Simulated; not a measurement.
# How the conductance of Co/BN/Ni changes with thickness

Aim: the conductance of Co/BN/Ni junctions as the barrier thickens. The lower electrode is Co hcp(0001), the upper one Ni fcc(111); the barrier is BN zinc blende(111) (whole bilayers). In the first transport cell, after relaxation, the nearest pair of electrode and barrier is Co–N at 1.95 Å, along the normal, at the lower face and Ni–B at 2.40 Å, at a slant, at the upper one. All share a net of side 2.528 Å, which strains the lower electrode by +1.5 %, the upper one by +1.6 % and the barrier by -1.5 %, against typed lattice constants near PBE's. The first steps treat the bulk electrodes alone.

Method: PBE DFT, plane waves, PAW files, in the first sound run; inputs show where later runs differ.

## (1) Set-up

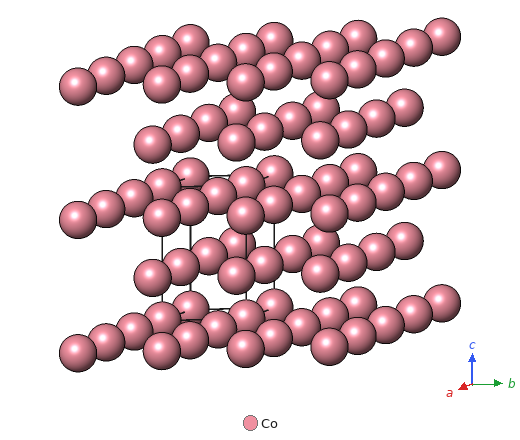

The starting structure, seen slightly off an axis (cobalt pink). 4×3×2 cells are drawn. Some periodic images of atoms are drawn too.

## (2) Layer spacing of the electrode, 2 atoms, electrode Co hcp(0001)

The electrode is held to the junction's net and relaxed along the normal; its spacing is used for the ideal lead layers.

input.yaml

```yaml
crystal:
  lattice:
    - [2.528, 0.0, 0.0]
    - [-1.264, 2.1893122208, 0.0]
    - [0.0, 0.0, 3.9869485944]
  atoms:
    - { symbol: Co, position: [0.0, 0.0, 0.0], spin: 1.7 }
    - { symbol: Co, position: [0.3333333333, 0.6666666667, 0.5], spin: 1.7 }
magnetization:
  spin_polarized: true
kpoints:
  mp_grid: { grid: [18, 18, 8] }
scf:
  occupations: { method: fermi_dirac, width: 0.1 }
  max_iter: 150
hamiltonian:
  xc: pbe
relax:
  f_tol: 0.01
  max_steps: 40
  cell: { fix: [a, b, angles] }
```

The run is started by

```sh
dft run input.yaml --threads 4 --pin off --max-ram 12288MiB --backend cpu --events-out ev --progress --plain --runs-dir out
```

Numbers of over 12 decimals in the logs are rounded to 6 here.

Log:

```text
Engine: dft, x86_64-unknown-linux-gnu
Pseudopotentials: kind: paw
Pseudopotential: Co, paw, valence charge 17, recommended cutoff 420 eV (normal), Co.paw
Functional definition: PBE
  parameter kappa = 0.804
  parameter beta = 0.066725
  exchange = pbe_x(kappa = kappa, mu = beta*pi^2/3)
  correlation = pbe_c(beta = beta)
Crystal: 2 atoms, lattice volume = 22.066 Å³
Basis set: ecut = 420 eV, 439 PW (Γ), exchange–correlation on 36×36×54 points (8 copies of the dense FFT grid, shifted against one another)
Bands: 23, of which v1, the nominal top of the filled ones, is band 17 counted from 1 (16 counted from 0)
Symmetry: 24 space group operations
Space group: P63/mmc (ITA 194), of the structure as read, at distance tolerance 2.8e-5 Å
Magnetic group: BNS 194.263 (UNI 1493), of the structure as read, at distance tolerance 2.8e-5 Å
k-points: 185 of 2592
Non-local potential: Co, projectors of the file, l = 0: 3, l = 1: 2, l = 2: 3, l = 3: 1
PAW form: soft (Blöchl's): semilocal exchange-correlation on the pseudo side does not see the compensation charge
PAW one-centre angular grid: Co, 590 points (default); XC on 64 Gauss nodes
Initial density: superposition of atomic densities (chi_scale 0.1, normalization cell)
Starting moments: Σ|m| = 3.4 μB on 2 of 2 sites
Initial wavefunctions: pseudopotential atomic-orbital guess
Functional: x = pbe(κ = 0.804, μ = 0.219515), c = pbe(β = 0.066725)
SCF iter   1: F=—  HF=-10251.685576 eV  |F-HF|=—  |Δ(HF+E_count)|=         —  Δρ=9.93e-2 (↑3.34e-2 ↓9.93e-2)  dr2=2.23e0  dr2_m=2.25e-1  M=3.258 μB ∫|m|=3.395 μB  β_m=0.30  ethr=3.10e-3  ⟨swp⟩=4.9  Hψ=31150  notcnv=0
Mixer restart at iter 1: flushing history
preconditioner: auto → none  [metal: Δε(μ)=0.008 eV  Ē_g=8.937 eV  σ=0.100 eV  W_gap=0.02  n_scr=8 (ndim 8)  ℏωp=33.5 eV  f_vac=0.000  D(μ)=2.07/eV (n_scr^D=22)  sad-step TF]
SCF iter   2: F=—  HF=-10251.002125 eV  |F-HF|=—  |Δ(HF+E_count)|=   6.83e-1  Δρ=4.47e-2 (↑2.12e-2 ↓4.47e-2)  dr2=1.41e-1  dr2_m=2.06e-1  M=3.305 μB ∫|m|=3.484 μB  β_m=0.37  ethr=3.10e-3  ⟨swp⟩=2.6  Hψ=16150  notcnv=0  defer=37
SCF iter   3: F=—  HF=-10251.640542 eV  |F-HF|=—  |Δ(HF+E_count)|=         —  Δρ=3.15e-2 (↑3.15e-2 ↓2.13e-2)  dr2=1.12e-2  dr2_m=1.38e-1  M=3.364 μB ∫|m|=3.605 μB  β_m=0.37  ethr=4.14e-4  ⟨swp⟩=2.0  Hψ=10669  notcnv=0  defer=37
Mixer restart at iter 3: flushing history
SCF iter   4: F=—  HF=-10251.962788 eV  |F-HF|=—  |Δ(HF+E_count)|=   3.22e-1  Δρ=2.02e-2 (↑2.02e-2 ↓1.05e-2)  dr2=1.08e-2  dr2_m=4.73e-2  M=3.325 μB ∫|m|=3.593 μB  β_m=0.64  ethr=3.29e-5  ⟨swp⟩=2.4  Hψ=16688  notcnv=0  defer=37
SCF iter   5: F=—  HF=-10252.302605 eV  |F-HF|=—  |Δ(HF+E_count)|=   3.40e-1  Δρ=2.21e-3 (↑2.13e-3 ↓2.21e-3)  dr2=1.43e-3  dr2_m=5.16e-4  M=3.244 μB ∫|m|=3.568 μB  β_m=0.82  ethr=3.18e-5  ⟨swp⟩=2.0  Hψ=17555  notcnv=0  defer=37
SCF iter   6: F=—  HF=-10252.320609 eV  |F-HF|=—  |Δ(HF+E_count)|=   1.80e-2  Δρ=5.78e-3 (↑5.48e-3 ↓5.78e-3)  dr2=1.58e-2  dr2_m=5.06e-5  M=3.226 μB ∫|m|=3.562 μB  β_m=0.54  ethr=4.19e-6  ⟨swp⟩=2.0  Hψ=16730  notcnv=0  defer=37  recentre
SCF iter   7: F=—  HF=-10252.319034 eV  |F-HF|=—  |Δ(HF+E_count)|=   1.58e-3  Δρ=9.26e-4 (↑7.93e-4 ↓9.26e-4)  dr2=3.55e-4  dr2_m=3.08e-5  M=3.225 μB ∫|m|=3.562 μB  β_m=0.77  ethr=4.19e-6  ⟨swp⟩=2.0  Hψ=15565  notcnv=0  defer=37
SCF iter   8: F=—  HF=-10252.320704 eV  |F-HF|=—  |Δ(HF+E_count)|=   1.67e-3  Δρ=7.42e-4 (↑4.63e-4 ↓7.42e-4)  dr2=1.88e-4  dr2_m=8.77e-6  M=3.219 μB ∫|m|=3.559 μB  β_m=0.88  ethr=1.05e-6  ⟨swp⟩=2.0  Hψ=11872  notcnv=0  defer=37
SCF iter   9: F=—  HF=-10252.320862 eV  |F-HF|=—  |Δ(HF+E_count)|=   1.57e-4  Δρ=2.22e-5 (↑1.53e-5 ↓2.22e-5)  dr2=1.52e-7  dr2_m=4.22e-9  M=3.217 μB ∫|m|=3.558 μB  β_m=0.84  ethr=5.52e-7  ⟨swp⟩=2.1  Hψ=12139  notcnv=0  defer=37
SCF iter  10: F=—  HF=-10252.320862 eV  |F-HF|=—  |Δ(HF+E_count)|=   3.56e-7  Δρ=8.53e-6 (↑8.53e-6 ↓6.39e-6)  dr2=7.94e-9  dr2_m=8.46e-10  M=3.217 μB ∫|m|=3.558 μB  β_m=0.77  ethr=4.47e-10  ⟨swp⟩=2.3  Hψ=14831  notcnv=0  defer=37
SCF iter  11: F=-10252.320862 eV  HF=-10252.320862 eV  |F-HF|=1.69e-9  |Δ(HF+E_count)|=  1.49e-10  Δρ=3.61e-6 (↑3.61e-6 ↓3.30e-6)  dr2=2.39e-9  dr2_m=1.36e-10  M=3.217 μB ∫|m|=3.558 μB  ethr=2.34e-11  ⟨swp⟩=2.0  Hψ=23218  notcnv=0
SCF 1 converged in 11 iterations: F = -10252.320862 eV  dr2 = 2.39e-9
  greatest PAW one-centre occupation: 1.001 electrons in one spin orbital (limit 2), on the Co atom at site 1 (counted from 0), in its partial waves of l = 1
relax step   1: F+E_penalty+E_count = -10252.32086189 eV  Δ(F+E_penalty+E_count) = +0.000e0 eV  max|allowed force component| = 2.776e-17 eV/Å  Δτ_max = 0.0000 Å  P = -3.079 GPa  Ω = 22.066 Å³  fix = [a, b, alpha, beta, gamma]  reactions: a -5.512, b -5.512 GPa  (11 SCF iters, dr2 threshold 1.00e-7 eV, accepted)
Crystal: 2 atoms, lattice volume = 22.112 Å³
Initial density: handed on by an earlier stage of this run
Starting moments: Σ|m| = 3.4 μB on 2 of 2 sites; this step starts from the density that it was given
Initial wavefunctions: those handed on with the density
iter 1 solved again at ethr=2.14e-7 eV; its pass at ethr=3.10e-3 eV (dr2=7.28e-5 eV) is discarded
SCF iter   1: F=—  HF=-10252.321213 eV  |F-HF|=—  |Δ(HF+E_count)|=         —  Δρ=5.59e-4 (↑5.59e-4 ↓2.97e-4)  dr2=9.05e-5  dr2_m=7.36e-6  M=3.219 μB ∫|m|=3.562 μB  β_m=0.65  ethr=2.14e-7  ⟨swp⟩=2.0  Hψ=39964  notcnv=0
preconditioner: auto → none  [metal: Δε(μ)=0.019 eV  Ē_g=9.341 eV  σ=0.100 eV  W_gap=0.05  n_scr=2 (ndim 8)  ℏωp=33.5 eV  f_vac=0.000  D(μ)=1.80/eV (n_scr^D=22)]
SCF iter   2: F=—  HF=-10252.321210 eV  |F-HF|=—  |Δ(HF+E_count)|=   2.79e-6  Δρ=5.89e-4 (↑5.89e-4 ↓5.31e-4)  dr2=1.33e-4  dr2_m=5.12e-7  M=3.219 μB ∫|m|=3.562 μB  β_m=0.29  ethr=2.14e-7  ⟨swp⟩=2.0  Hψ=15139  notcnv=0
SCF iter   3: F=—  HF=-10252.321181 eV  |F-HF|=—  |Δ(HF+E_count)|=   2.91e-5  Δρ=1.61e-4 (↑5.88e-5 ↓1.61e-4)  dr2=2.52e-6  dr2_m=1.40e-6  M=3.219 μB ∫|m|=3.562 μB  β_m=0.65  ethr=2.14e-7  ⟨swp⟩=2.6  Hψ=14558  notcnv=0
SCF iter   4: F=—  HF=-10252.321200 eV  |F-HF|=—  |Δ(HF+E_count)|=   1.93e-5  Δρ=8.57e-5 (↑2.01e-5 ↓8.57e-5)  dr2=1.33e-6  dr2_m=3.53e-7  M=3.220 μB ∫|m|=3.563 μB  β_m=0.83  ethr=7.40e-9  ⟨swp⟩=2.0  Hψ=14917  notcnv=0
SCF iter   5: F=—  HF=-10252.321204 eV  |F-HF|=—  |Δ(HF+E_count)|=   4.19e-6  Δρ=1.05e-5 (↑1.02e-5 ↓1.05e-5)  dr2=9.47e-9  dr2_m=1.49e-8  M=3.221 μB ∫|m|=3.564 μB  β_m=0.89  ethr=3.91e-9  ⟨swp⟩=2.0  Hψ=14917  notcnv=0
SCF iter   6: F=-10252.321204 eV  HF=-10252.321204 eV  |F-HF|=2.50e-8  |Δ(HF+E_count)|=   1.25e-8  Δρ=8.67e-6 (↑8.67e-6 ↓7.46e-6)  dr2=3.11e-8  dr2_m=3.79e-10  M=3.221 μB ∫|m|=3.564 μB  ethr=2.79e-11  ⟨swp⟩=1.1  Hψ=24993  notcnv=0
SCF 2 converged in 6 iterations: F = -10252.321204 eV  dr2 = 3.11e-8
relax step   2: F+E_penalty+E_count = -10252.32120416 eV  Δ(F+E_penalty+E_count) = -3.423e-4 eV  max|allowed force component| = 2.776e-17 eV/Å  Δτ_max = 0.0000 Å  P = -3.511 GPa  Ω = 22.112 Å³  energy of the carried Pulay correction = -5.163e-5 eV  fix = [a, b, alpha, beta, gamma]  reactions: a -5.744, b -5.744 GPa  (6 SCF iters, dr2 threshold 2.00e-7 eV, accepted)
Crystal: 2 atoms, lattice volume = 22.165 Å³
iter 1 solved again at ethr=2.83e-7 eV; its pass at ethr=3.10e-3 eV (dr2=9.62e-5 eV) is discarded
SCF iter   1: F=—  HF=-10252.321316 eV  |F-HF|=—  |Δ(HF+E_count)|=         —  Δρ=6.43e-4 (↑6.43e-4 ↓3.42e-4)  dr2=1.20e-4  dr2_m=9.52e-6  M=3.224 μB ∫|m|=3.568 μB  β_m=0.65  ethr=2.83e-7  ⟨swp⟩=2.0  Hψ=39964  notcnv=0
preconditioner: auto → none  [metal: Δε(μ)=0.003 eV  Ē_g=9.325 eV  σ=0.100 eV  W_gap=0.01  n_scr=2 (ndim 8)  ℏωp=33.5 eV  f_vac=0.000  D(μ)=1.81/eV (n_scr^D=22)]
SCF iter   2: F=—  HF=-10252.321312 eV  |F-HF|=—  |Δ(HF+E_count)|=   4.06e-6  Δρ=6.74e-4 (↑6.74e-4 ↓6.08e-4)  dr2=1.75e-4  dr2_m=6.65e-7  M=3.223 μB ∫|m|=3.567 μB  β_m=0.29  ethr=2.83e-7  ⟨swp⟩=2.0  Hψ=15142  notcnv=0
SCF iter   3: F=—  HF=-10252.321274 eV  |F-HF|=—  |Δ(HF+E_count)|=   3.86e-5  Δρ=1.82e-4 (↑6.63e-5 ↓1.82e-4)  dr2=3.24e-6  dr2_m=1.79e-6  M=3.224 μB ∫|m|=3.568 μB  β_m=0.65  ethr=2.83e-7  ⟨swp⟩=2.6  Hψ=14529  notcnv=0
SCF iter   4: F=—  HF=-10252.321298 eV  |F-HF|=—  |Δ(HF+E_count)|=   2.43e-5  Δρ=9.65e-5 (↑2.28e-5 ↓9.65e-5)  dr2=1.65e-6  dr2_m=4.69e-7  M=3.225 μB ∫|m|=3.569 μB  β_m=0.83  ethr=9.53e-9  ⟨swp⟩=2.0  Hψ=14910  notcnv=0
SCF iter   5: F=—  HF=-10252.321303 eV  |F-HF|=—  |Δ(HF+E_count)|=   5.36e-6  Δρ=1.19e-5 (↑1.11e-5 ↓1.19e-5)  dr2=1.36e-8  dr2_m=1.69e-8  M=3.226 μB ∫|m|=3.569 μB  β_m=0.87  ethr=4.85e-9  ⟨swp⟩=2.0  Hψ=14917  notcnv=0
SCF iter   6: F=-10252.321303 eV  HF=-10252.321303 eV  |F-HF|=2.77e-8  |Δ(HF+E_count)|=   1.43e-8  Δρ=9.24e-6 (↑9.24e-6 ↓7.87e-6)  dr2=3.52e-8  dr2_m=5.46e-10  M=3.226 μB ∫|m|=3.569 μB  ethr=4.01e-11  ⟨swp⟩=1.1  Hψ=24936  notcnv=0
SCF 3 converged in 6 iterations: F = -10252.321303 eV  dr2 = 3.52e-8
relax step   3: F+E_penalty+E_count = -10252.32130339 eV  Δ(F+E_penalty+E_count) = -9.923e-5 eV  max|allowed force component| = 3.007e-17 eV/Å  Δτ_max = 0.0000 Å  P = -3.999 GPa  Ω = 22.165 Å³  energy of the carried Pulay correction = -1.105e-4 eV  fix = [a, b, alpha, beta, gamma]  reactions: a -6.005, b -6.005 GPa  (6 SCF iters, dr2 threshold 2.00e-7 eV, accepted)
Initial wavefunctions: pseudopotential atomic-orbital guess (no wavefunctions were taken with the density)
iter 1 solved again at ethr=5.46e-9 eV; its pass at ethr=3.10e-3 eV (dr2=1.86e-6 eV) is discarded
SCF iter   1: F=—  HF=-10252.321417 eV  |F-HF|=—  |Δ(HF+E_count)|=         —  Δρ=2.38e-5 (↑1.73e-5 ↓2.38e-5)  dr2=6.82e-8  dr2_m=1.18e-8  M=3.226 μB ∫|m|=3.569 μB  β_m=0.65  ethr=5.46e-9  ⟨swp⟩=3.8  Hψ=59099  notcnv=0
preconditioner: auto → none  [metal: Δε(μ)=0.013 eV  Ē_g=9.323 eV  σ=0.100 eV  W_gap=0.03  n_scr=2 (ndim 8)  ℏωp=33.5 eV  f_vac=0.000  D(μ)=1.81/eV (n_scr^D=22)]
SCF iter   2: F=—  HF=-10252.321417 eV  |F-HF|=—  |Δ(HF+E_count)|=   6.38e-9  Δρ=5.67e-6 (↑5.67e-6 ↓5.05e-6)  dr2=3.10e-9  dr2_m=2.64e-9  M=3.226 μB ∫|m|=3.569 μB  β_m=0.58  ethr=2.01e-10  ⟨swp⟩=1.9  Hψ=11989  notcnv=0
SCF iter   3: F=—  HF=-10252.321417 eV  |F-HF|=—  |Δ(HF+E_count)|=   2.47e-8  Δρ=5.54e-6 (↑5.54e-6 ↓3.65e-6)  dr2=6.66e-9  dr2_m=4.09e-10  M=3.226 μB ∫|m|=3.569 μB  β_m=0.49  ethr=9.13e-12  ⟨swp⟩=2.0  Hψ=15208  notcnv=0
SCF iter   4: F=—  HF=-10252.321417 eV  |F-HF|=—  |Δ(HF+E_count)|=   1.94e-9  Δρ=1.98e-6 (↑1.03e-6 ↓1.98e-6)  dr2=1.25e-9  dr2_m=1.20e-10  M=3.226 μB ∫|m|=3.569 μB  β_m=0.74  ethr=9.13e-12  ⟨swp⟩=2.0  Hψ=14910  notcnv=0
SCF iter   5: F=—  HF=-10252.321417 eV  |F-HF|=—  |Δ(HF+E_count)|=   6.75e-9  Δρ=1.21e-6 (↑3.07e-7 ↓1.21e-6)  dr2=2.64e-10  dr2_m=7.75e-11  M=3.226 μB ∫|m|=3.569 μB  β_m=0.87  ethr=3.67e-12  ⟨swp⟩=2.5  Hψ=14547  notcnv=0
SCF iter   6: F=—  HF=-10252.321417 eV  |F-HF|=—  |Δ(HF+E_count)|=   1.75e-9  Δρ=1.52e-7 (↑1.52e-7 ↓1.17e-7)  dr2=3.54e-13  dr2_m=3.47e-12  M=3.226 μB ∫|m|=3.569 μB  β_m=0.89  ethr=1.00e-12  ⟨swp⟩=2.0  Hψ=14924  notcnv=0
SCF iter   7: F=-10252.321417 eV  HF=-10252.321417 eV  |F-HF|=1.82e-12  |Δ(HF+E_count)|=  9.09e-12  Δρ=3.25e-8 (↑3.25e-8 ↓2.48e-8)  dr2=4.41e-13  dr2_m=1.28e-14  M=3.226 μB ∫|m|=3.569 μB  ethr=1.00e-12  ⟨swp⟩=3.8  Hψ=32305  notcnv=0
SCF 4 converged in 7 iterations: F = -10252.321417 eV  dr2 = 4.41e-13
relax step   4: F+E_penalty+E_count = -10252.32141738 eV  Δ(F+E_penalty+E_count) = -1.140e-4 eV  max|allowed force component| = 1.850e-17 eV/Å  Δτ_max = 0.0000 Å  P = -3.992 GPa  Ω = 22.165 Å³  fix = [a, b, alpha, beta, gamma]  reactions: a -6.002, b -6.002 GPa  stress off target by 2.75e-2 GPa on what of the cell is left free  SCF on the basis re-selected at this cell (its energy is not comparable with the rows above)  (7 SCF iters)
basis re-selected at this cell: Δ(F+E_penalty+E_count) = -1.140e-4 eV, ΔP = +0.007 GPa vs the last step (what re-selecting the basis moved, of the pressure what is left beyond the Pulay correction that the steps carried, after the strain that the cell walked since its last selection, with what the two solves' SCF thresholds leave and, on support functions, any second-order correction that the steps lacked; it is no m [...]
SCF converged after 7 iterations
Magnetization: 3.2258 μB (18.6129 up, 15.3871 down)
Absolute magnetization: 3.5705 μB (∫|ρ↑−ρ↓|, with the PAW one-centre terms)
Spin contamination: 0.0598 ħ² per cell (⟨S²⟩ above its minimum at these occupations)
Per-site moments (μB) at R_I (Å): [(1.692399, 1.022122), (1.692399, 1.022122)]
Free energy (F): -10252.321417 eV
Harris-Foulkes:  -10252.321417 eV  (|F-HF|=1.82e-12)
Internal energy: -10252.260116 eV  (E = F + TS)
E sigma→0 (E₀):  -10252.290766 eV
Entropy (-TS):   -0.061302 eV (-30.651 meV/atom)
Fermi energy:    18.224241 eV
--- Per-component energies (eV) ---
  E_band       = -502.758421
  E_kinetic    = 906.041628
  E_local      = -5727.028787  (includes V_loc(G=0)·N_el)
  E_nonlocal   = 908.487079
  E_hartree    = 2398.195041
  E_xc         = -317.543269
  E_vxc        = -409.735338  (∫ρ·V_xc dr)
  E_paw        = -3030.268462  (= ΣΔE_a)
  E_vpaw       = -976.913301  (= ΣTr[D̂ρ^β])
  E_aug_tail   = 0.000151  (compensation charges beyond the density's cutoff)
  E_ewald      = -5390.143497
  E_smearing   = -0.061302  (= −TS)
  E_closure    = -0.000000  (closes the sum)
  Σ components = -10252.321417   (vs F -10252.321417, Δ=0.00e0)
--- Forces (eV/Å), atoms counted from 1 ---
  atom   1  Co    -0.00000000     0.00000000     0.00000000
  atom   2  Co     0.00000000    -0.00000000    -0.00000000
  max |Σ_I F_I| component: 1.39e-17 eV/Å
--- Stress (GPa, compression-positive) ---
       -6.001716      -0.000000      -0.000000
       -0.000000      -6.001716      -0.000000
       -0.000000      -0.000000       0.027508
  P = ⅓ Tr σ = -3.9920 GPa (-39.920 kbar)
--- Relaxed structure (3 steps of the walk, 3 accepted, 1 SCFs on fresh bases) ---
  F+E_penalty+E_count = -10252.32141738 eV   max|allowed force component| = 1.850e-17 eV/Å   (the final SCF, on the basis selected at the relaxed cell)
  cell:  # Å, volume = 22.1649 Å³
    - [2.528000, 0, 0.0]
    - [-1.264000, 2.189312, 0.0]
    - [0.0, 0.0, 4.004793]
  atoms:
    - { symbol: Co, position: [9.251858539620032e-18, -5.0885221963063393e-17, 0.0] }
    - { symbol: Co, position: [0.333333, 0.666667, 0.500000] }
```

Wall time 7.4 s (4 threads of Intel Xeon 6975P-C (Granite Rapids), shared host); peak memory 0.56 GiB.

Relaxation path:

| step | energy less that of the first step (eV) | largest force component (eV/Å) | pressure (GPa) | volume (Å³) |
| --- | --- | --- | --- | --- |
| 1 | 0.0000 | 0.0000 | -3.08 | 22.07 |
| 2 | -0.0003 | 0.0000 | -3.51 | 22.11 |
| 3 | -0.0004 | 0.0000 | -4.00 | 22.16 |
| 4* | -0.0006 | 0.0000 | -3.99 | 22.16 |

Relaxation steps marked * repeat the geometry before them on a plane-wave basis chosen anew for their cell, so energy and pressure can jump there.

Forces are held to the 24 operations that the run works with; a distortion that breaks them can't arise in this run.

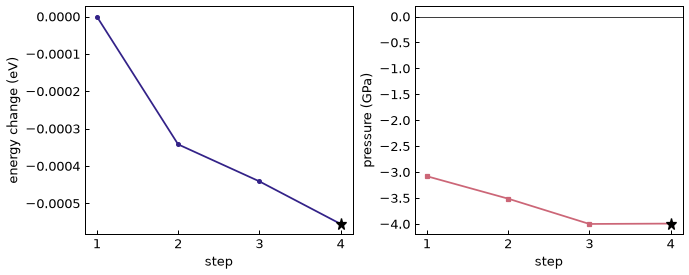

Energy and pressure along the relaxation. Stars mark steps on a basis chosen anew.

| conventional cell, symmetrised | before | after | change |
| --- | --- | --- | --- |
| a (Å) | 2.528 | 2.528 | +0.0 % |
| b (Å) | 2.528 | 2.528 | +0.0 % |
| c (Å) | 3.987 | 4.005 | +0.4 % |
| volume (Å³/atom) | 11.03 | 11.08 | +0.4 % |

The relaxed structure:

```cif
data_structure
_symmetry_space_group_name_H-M 'P 1'
_symmetry_Int_Tables_number 1
_cell_length_a 2.5280
_cell_length_b 2.5280
_cell_length_c 4.0048
_cell_angle_alpha 90.000
_cell_angle_beta 90.000
_cell_angle_gamma 120.000
_cell_volume 22.16
loop_
_atom_site_label
_atom_site_type_symbol
_atom_site_fract_x
_atom_site_fract_y
_atom_site_fract_z
_atom_site_occupancy
Co1 Co 0.00000 0.00000 0.00000 1
Co2 Co 0.33333 0.66667 0.50000 1
```

This step gave:

| Property | Result |
| --- | --- |
| free energy | -10252.3214 eV |
| Fermi energy | 18.22 eV |
| magnetization | 3.226 μB |
| absolute magnetization | 3.571 μB |
| pressure | -3.992 GPa |

(Part 1 of 9 ends here.)

[Logs are printed without paths, hosts, clocks, repeated set-up lines and the standing remarks that a program may print on its own settings, such as how far it seeks lower states.]

[Hosts, paths, dates, database ids (printed as entryN), source tags and the programs' standing remarks are cut or masked in the printed files.]
